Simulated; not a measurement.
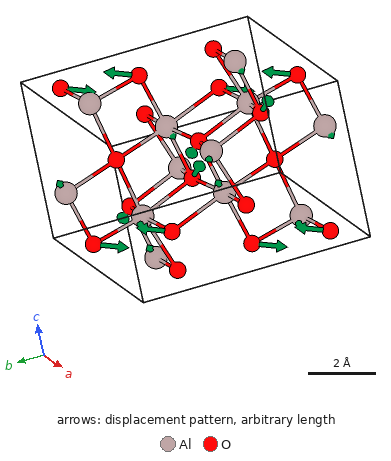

One vibrational mode of crystalline Al2O3 (a generated structure) at the zone centre. The green arrows give the relative displacements of the atoms. A ball-and-stick model of the conventional cell (2 times the calculation's cell), seen from a free direction. Lengths and directions refer to the drawn axes.

Level of theory: DFT PBE, scalar-relativistic, plane waves, PAW. Set-up: plane-wave cutoff 420 eV; k-point mesh 6 × 6 × 6; occupations fixed; no spin polarisation.

Frequencies are those without the non-analytic (LO–TO) term.

What mode is this, and where does it lie in the spectrum?

This is the B_g mode at 684 cm⁻¹, optical level 24 of 27, counted from below, Raman-active by symmetry. Atoms of one kind move against one another, with no net shift of any sublattice; it stretches short Al–O bonds (1.87 Å); the kinetic energy is shared as O 89 %, Al 11 %.

Cost: the PBE phonon run behind this took 14 min (wall time) on 4 threads of Arm Neoverse V2, with a peak memory of 1.6 GiB. The host was shared, so the time is rough. The program was a development build.
